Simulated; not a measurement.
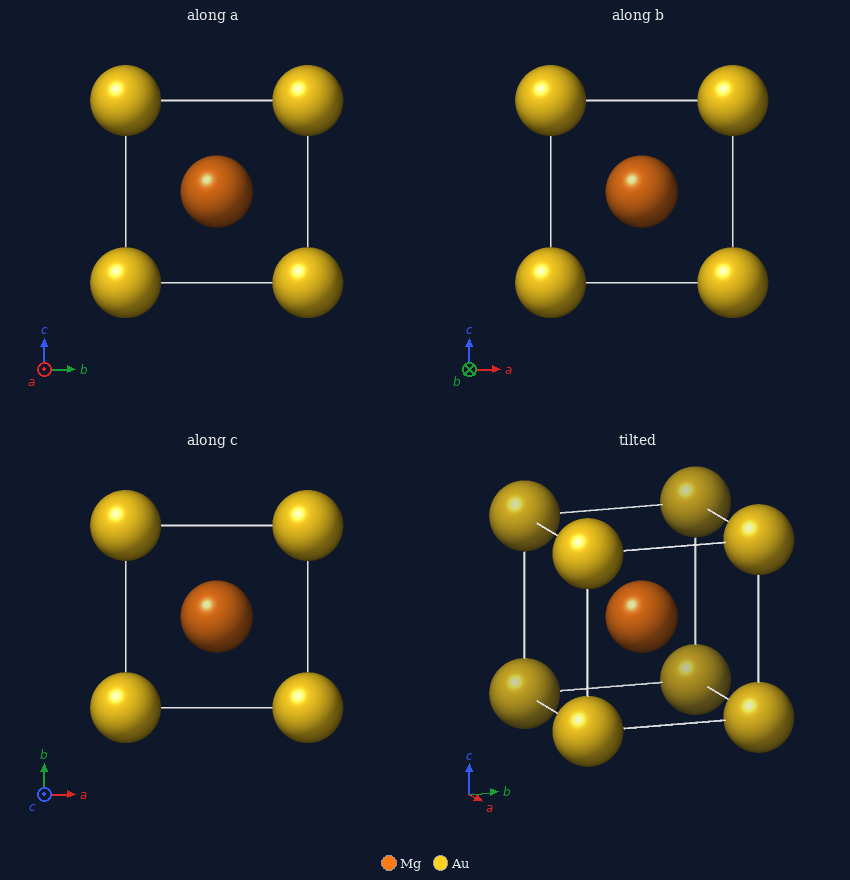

The structure above is drawn in spheres-only style and viewed along the a axis, along the b axis, along the c axis and slightly off an axis. The frame is the conventional unit cell; atoms at its boundary are shown with their periodic copies.

Lattice parameters: a = 3.306 Å, b = 3.306 Å, c = 3.306 Å, α = 90.00°, β = 90.00°, γ = 90.00°. Put a along x and b in the xy plane.

> Put the structure into a POSCAR file.

```
Mg Au
1.0
     3.306    0.000    0.000
     0.000    3.306    0.000
     0.000    0.000    3.306
Mg Au
1 1
Direct
  0.5000 0.5000 0.5000
  0.0000 0.0000 0.0000
```

The structure was taken from a structure based on an entry of the Crystallography Open Database. Earlier steps of the study, as a rule a relaxation of our own, may have changed the cell and positions, so they can lie some per cent off the listed ones. It was run through an electronic-structure code as a DFT input.

Cost: the PBE phonon run behind this took 2 min of wall time on one thread of Intel Xeon at 2.5 GHz (Skylake/Cascade Lake), with a peak memory of 0.94 GiB. The host was shared, and the program was a development build.
